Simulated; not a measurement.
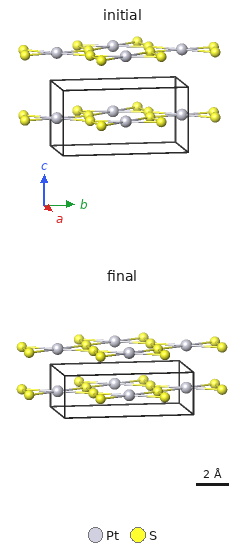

The structure of crystalline PtS2 (a generated structure, set up in Pbam) (coarse preliminary run) before (top) and after (bottom) a relaxation, at one scale.

A ball-and-stick model of the cell of the calculation, repeated 1 × 1 × 2 with one cell outlined, seen slightly off an axis.

All numbers below come from an electronic-structure code, DFT PBE, scalar-relativistic, plane waves, PAW. Settings: plane-wave cutoff 420 eV; k-point mesh 4 × 2 × 4; occupations gaussian; smearing width 0.1 eV; no spin polarisation; cell and atoms relaxed; force threshold 0.04 eV/Å; at most 70 steps.

Question: Summarise the run.

Answer: The largest moves relative to the cell, 0.54 Å, are those of S atoms. Pt stays in place. Cell: a 4.449 → 5.006 Å (+12.5 %), b 8.091 → 8.325 Å (+2.9 %), c 4.198 → 2.720 Å (−35.2 %). Volume −25.0 %. Near-neighbour distances that change, for instance: S–S 4.198 → 2.720 Å, Pt–Pt 4.198 → 2.720 Å, S–S 2.246 → 2.503 Å, Pt–S 2.275 → 2.430 Å. Among the angles between lasting bonds that change: Pt–S–Pt 156.8° → 179.6°, Pt–S–S 98.9° → 121.3°, Pt–S–S 137.9° → 120.7°. The space group, which depends on the tolerance, stays Pbam (No. 55). The energy falls by 348 meV per atom in 10 accepted moves (12 points after the start). Largest force component: 0.49 eV/Å at the start, 0.00098 eV/Å at the end. The pressure goes from 3.78 to 0.07 GPa. The line search rejected the trial step at point 9 of the run, counted from 0. At 1 point the geometry stayed and the basis and grid were re-selected for the new cell (energy shift of 0.5 meV per atom at most each time).

Limits of the set-up: the k-point mesh may be coarse for a cell with partly filled bands; without a dispersion correction the spacing of layers or molecules that only dispersion holds together is unreliable.

Timing: the PBE cell relaxation behind this (6 atoms in its input) took 73 s on one thread of Arm Neoverse V2, with a peak memory of 0.41 GiB. The command was `dft run input.yaml --threads 1 --pin off --max-ram 2560MiB --backend cpu --events-out ev --progress --plain --runs-dir out`. The host was shared, so the time is rough. The program was a development build.
